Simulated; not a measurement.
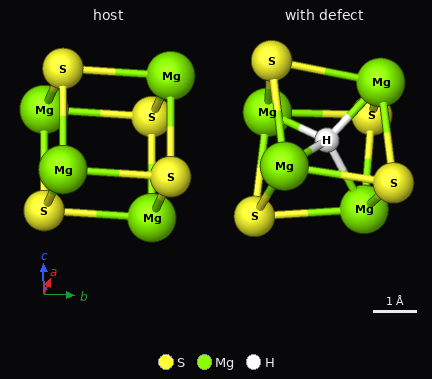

Left: perfect MgS. Right: the same region with one point defect, after relaxing the atoms in a supercell of 64 sites. A ball-and-stick model of the atoms within 3.8 Å of one point, seen from a free direction.

Computed with DFT, PBEsol, PAW, plane waves. (plane-wave cutoff 420 eV; k-point mesh 1 × 1 × 1; mesh shifted by (0.25, 0.25, 0.25); no spin polarisation) Fermi-Dirac smearing of 0.01 eV. A uniform background neutralises the charged cell. The axes drawn are those of the host's conventional cell.

Which defect is it?

An extra hydrogen atom is put between the host's atoms (an interstitial).

The charge state of the cell is −1.

What does the relaxation do around it?

The H atom starts at a place that has, in the undisturbed host, about 4 Mg at 2.24 to 2.25 Å, 4 S at 2.24 to 2.25 Å around it and ends with 4 Mg at 1.91 to 2.06 Å. Of the host's atoms, a sulfur atom moves furthest from its site, by 0.29 Å. The H atom itself moves about 0.12 Å from where it was put, the exact value depending on how a shift of the host is counted.

Limits of the set-up: the cell is charged, on a uniform background, and energies carry no finite-size correction.

Cost: the PBEsol relaxation behind this (65 atoms in its input) took 4.6 s of wall time on one NVIDIA GB200 GPU, with 8 threads of Arm Neoverse V2. The command was `dft run in.yaml --threads 8 --pin off --max-ram 118750MiB --runs-dir r --events-out ev --progress --plain --backend cuda --devices 0, --max-vram 170GiB`. The machine was shared, so the time is rough. The program was a development build.
